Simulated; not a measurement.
# Calculations on LaSb

Part 1: Relaxation

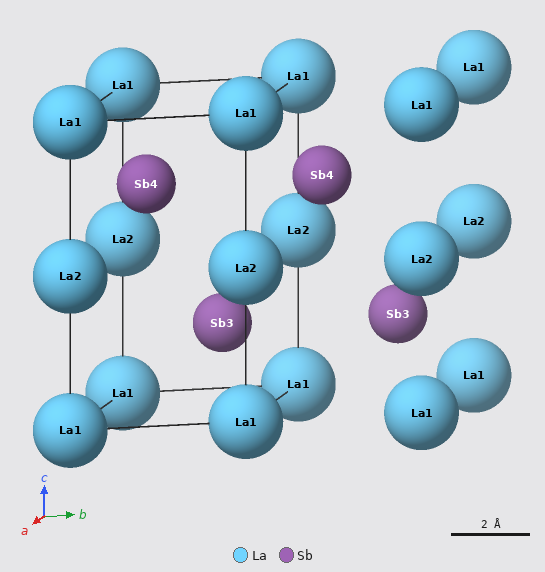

Crystalline LaSb (built on the NiAs type), before the relaxation. A spheres-only model of the cell of the calculation, repeated 1 × 2 × 1 with one cell outlined, seen slightly off an axis.

Case: volume × 1.070.

Method: DFT PBE, scalar-relativistic, plane waves, PAW.

Input
```yaml
crystal:
  lattice:
    - [4.6828013951, 0.0, 0.0]
    - [-2.3414006976, 4.055424969, 0.0]
    - [0.0, 0.0, 8.1989132531]
  atoms:
    - { symbol: La, position: [0.0, 0.0, 0.0] }
    - { symbol: La, position: [0.0, 0.0, 0.5] }
    - { symbol: Sb, position: [0.3333333333, 0.6666666667, 0.25] }
    - { symbol: Sb, position: [0.6666666667, 0.3333333333, 0.75] }
basis:
  ecutwfc: 420
  ecutrho_ratio: 4
kpoints:
  mp_grid: { grid: [8, 8, 4] }
hamiltonian:
  xc: pbe
scf:
  occupations: { method: gaussian, width: 0.05 }
output:
  forces: true
  stress: true
  eigenvalues: true
relax:
  f_tol: 0.01
  max_steps: 40
  cell: { stress_tol: 0.1, fix: [volume] }
```

Command:
```bash
dft run input.yaml --threads 2 --pin off --max-ram 2662MiB --backend cpu --events-out ev --progress --plain --runs-dir out
```

**What does the optimiser find from here?**

The energy falls by 0.1 meV per atom in 1 accepted move (2 points after the start). All forces vanish by symmetry, so only the cell relaxes. Pressure: −2.93 GPa at the start and −2.89 GPa at the end. The SCF was repeated once at an unchanged geometry on a basis and grid sized afresh for the cell, which shifted the energy by less than 0.05 meV per atom at most. No atom moves by more than 0.005 Å relative to the cell. The drawn cell changes at constant volume: a = b 4.683 → 4.695 Å (+0.3 %), c 8.199 → 8.156 Å (−0.5 %). The space group stays P6_3/mmc (No. 194).

The structure at the end:

```
CELL_PARAMETERS angstrom
4.69498 0.00000 0.00000
-2.34749 4.06597 0.00000
0.00000 0.00000 8.15643
ATOMIC_POSITIONS crystal
La 0.00000 0.00000 0.00000
La 0.00000 0.00000 0.50000
Sb 0.33333 0.66667 0.25000
Sb 0.66667 0.33333 0.75000
```

Part 2: Relaxation

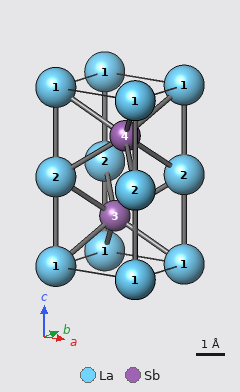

A crystal of LaSb (built on the NiAs type), before the relaxation. A ball-and-stick model of the cell of the calculation, seen slightly off an axis.

Computed with an electronic-structure code, DFT PBE, scalar-relativistic, plane waves, PAW.

Input
```yaml
crystal:
  lattice:
    - [4.7927897248, 0.0, 0.0]
    - [-2.3963948624, 4.1506776567, 0.0]
    - [0.0, 0.0, 6.6799755104]
  atoms:
    - { symbol: La, position: [0.0, 0.0, 0.0] }
    - { symbol: La, position: [0.0, 0.0, 0.5] }
    - { symbol: Sb, position: [0.3333333333, 0.6666666667, 0.25] }
    - { symbol: Sb, position: [0.6666666667, 0.3333333333, 0.75] }
basis:
  ecutwfc: 420
  ecutrho_ratio: 4
kpoints:
  mp_grid: { grid: [8, 8, 6] }
hamiltonian:
  xc: pbe
scf:
  occupations: { method: gaussian, width: 0.05 }
output:
  forces: true
  stress: true
  eigenvalues: true
relax:
  f_tol: 0.01
  max_steps: 60
  cell: { stress_tol: 0.04 }
```

Run as
```bash
dft run input.yaml --threads 2 --pin off --max-ram 2662MiB --backend cpu --events-out ev --progress --plain --runs-dir out
```

### Predict the outcome.

Over 7 accepted moves (9 points after the start) the energy falls by 1.149 eV per cell of the calculation. All forces vanish by symmetry, so only the cell relaxes. Pressure: 5.37 GPa at the start and 0.00 GPa at the end. The SCF was repeated twice at an unchanged geometry on a basis and grid sized afresh for the cell, which shifted the energy by 28.1 meV per cell of the calculation at most. No atom moves by more than 0.005 Å relative to the cell. The drawn cell changes as follows: a = b 4.793 → 4.572 Å (−4.6 %), c 6.680 → 8.037 Å (+20.3 %); the volume changes by +9.5 %. Near-neighbour distances that change, for instance: La1–La2 3.340 → 4.018 Å, La1–Sb3 3.232 → 3.318 Å. Among the angles between lasting bonds that change: La1–Sb3–La2 62.2° → 74.5°, Sb3–La1–Sb4 84.3° → 92.9°, La1–Sb3–La1 95.7° → 87.1°. The space group stays P6_3/mmc (No. 194). The run took 74 s on 2 threads of Arm Neoverse V2 (shared host), peak memory 0.51 GiB.

Step by step:

```csv
step,"E − E(0), meV/atom","pressure, GPa","volume, Å³/atom",note
0,0.00,5.37,33.222,
1,-120.61,2.64,34.921,
2,-207.00,1.37,35.762,
3,-262.08,0.46,36.214,
4,-279.10,-0.05,36.181,
5,-279.27,0.00,36.192,
6,-286.29,0.35,36.192,"same geometry, new basis"
7,-287.30,0.06,36.353,
8,-287.34,0.00,36.379,
9,-287.35,0.00,36.379,"same geometry, new basis"
```

Final geometry:

```
CELL_PARAMETERS angstrom
4.57249 0.00000 0.00000
-2.28625 3.95989 0.00000
0.00000 0.00000 8.03671
ATOMIC_POSITIONS crystal
La 0.00000 0.00000 0.00000
La 0.00000 0.00000 0.50000
Sb 0.33333 0.66667 0.25000
Sb 0.66667 0.33333 0.75000
```

After the run, drawn alike:

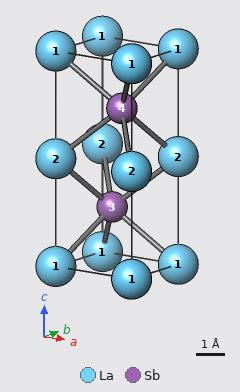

Part 3: A change

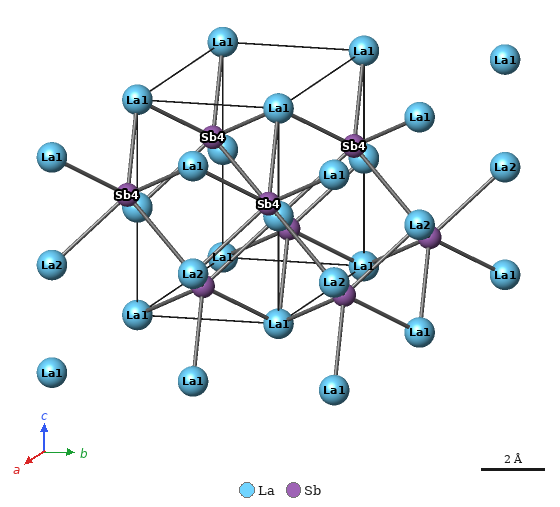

This is a crystal of LaSb (built on the NiAs type). Style: ball-and-stick. Shown: the cell of the calculation, repeated 2 × 2 × 1 with one cell outlined, from a free direction.

Computed with DFT PBE, scalar-relativistic, plane waves, PAW. (plane-wave cutoff 420 eV; k-point mesh 8 × 8 × 4; occupations gaussian; smearing width 0.05 eV; no spin polarisation)

Change: The cell is strained by +0.8 % roughly along [1 3 1], +0.3 % along [2 1 −1], −2.2 % roughly along [2 −1 1] (volume −1.1 %) and atoms are displaced by up to 0.19 Å (root mean square over those that move 0.16 Å) relative to the cell. No relaxation follows.

> What does the calculation give for the changed structure?

Energy change: +53.2 meV per atom. The pressure goes from 0.0 to 1.2 GPa. The principal stresses (compression positive) are 3.0 GPa along [3 1 1], 0.4 GPa roughly along [1 −1 −1], 0.2 GPa roughly along [2 3 −1]. The largest force is 1.1 eV/Å, on a Sb atom. The forces mostly point back along the displacements (cosine −0.78). Some distances before and after: La–Sb 3.318 → 3.035 to 3.607 Å. The space group (tolerance 0.01 Å) goes from P6_3/mmc (No. 194) to P1 (No. 1).

Drawn alike, the variant:

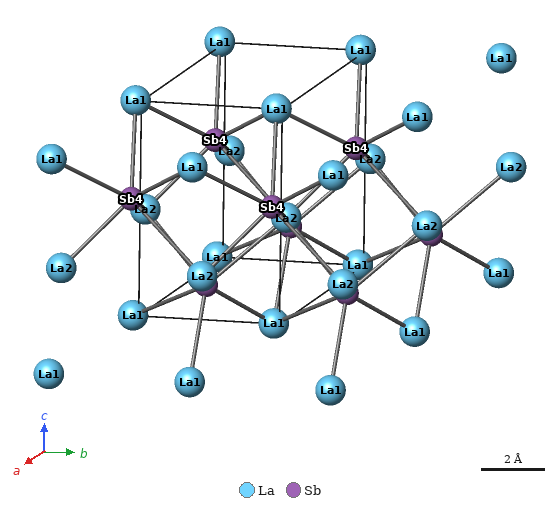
